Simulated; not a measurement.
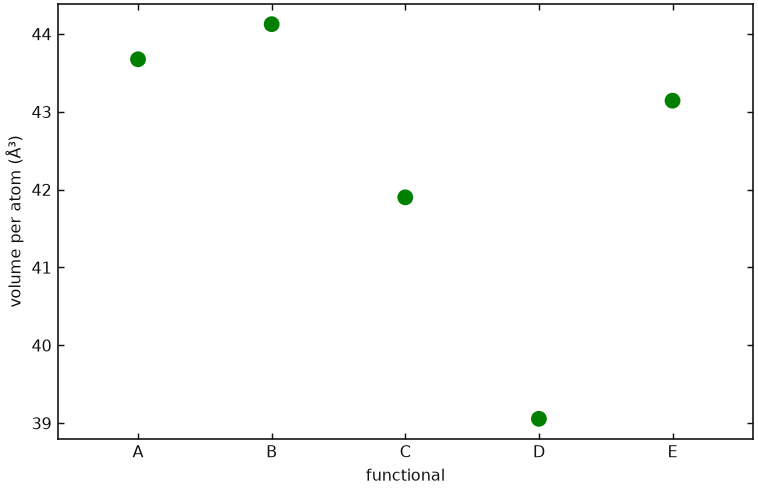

The picture above shows the volume per atom by functional for KCl. The labels are replaced by letters. In alphabetical order the cases are: HSE06; LDA; PBE; PBEsol; r2SCAN.

How it was computed, with an electronic-structure code: relaxed lattice of one prototype by several density functionals, zero stress, symmetry kept, spin-unpolarised plane waves.

```json
{"setting": "prototype", "value": "zincblende"}
{"setting": "atoms in cell", "value": "2"}
{"setting": "periodic directions", "value": "3"}
```

Which letter stands for which functional?

A: HSE06 (43.7 Å³); B: PBE (44.1 Å³); C: PBEsol (41.9 Å³); D: LDA (39.1 Å³); E: r2SCAN (43.1 Å³).

Timing: 5 timed runs behind this (inputs of 2 atoms) took 4.7 to 40 s of wall time each (median 5.8 s), on 2 threads of Arm Neoverse V1. The hosts were shared, and the program was a development build.
